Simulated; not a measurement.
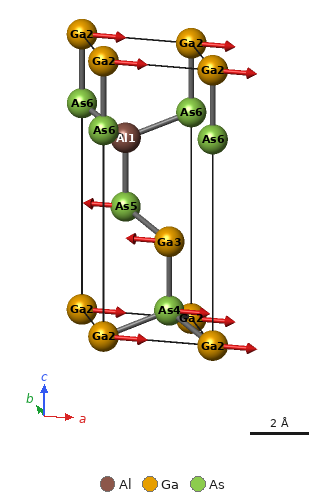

The lowest optical mode of a crystal of AlGa2As3 (a generated structure), space group P3m1 (No. 156), at the zone centre. The red arrows give the relative displacements of the atoms. Style: ball-and-stick. Shown: the cell of the calculation, slightly off an axis.

All numbers below come from an electronic-structure code, DFT PBE, scalar-relativistic, plane waves, PAW. (plane-wave cutoff 420 eV; k-point mesh 12 × 12 × 4; occupations fixed; no spin polarisation)

Frequencies are those without the non-analytic (LO–TO) term.

**Is this crystal at a minimum with respect to the drawn distortion?**

Yes: this softest mode has a real frequency, and so have all others here. That speaks for this wave vector alone: the rest of the zone isn't judged here. This is the E mode (doubly degenerate; one member of the set is drawn) at 56 cm⁻¹, the lowest optical level, infrared- and Raman-active by symmetry. The Al and As (1a) atoms hardly move; the Ga (1a) and As (1c) sublattices move against the Ga (1c) and As (1b) sublattices, along a; it mainly bends the Al–As, As–Ga bonds; the kinetic energy is shared as Ga 51 %, As 49 %. Its infrared intensity is 0.0018 (D/Å)²/amu for the set.

Cost: the PBE phonon run behind this took 22 min of wall time on 4 threads of Arm Neoverse V1, with a peak memory of 4.1 GiB. Command: `dft run input.yaml --threads 4 --pin off --max-ram 8192MiB --backend cpu --events-out ev --progress --plain --runs-dir out`. The host was shared, and the program was a development build.
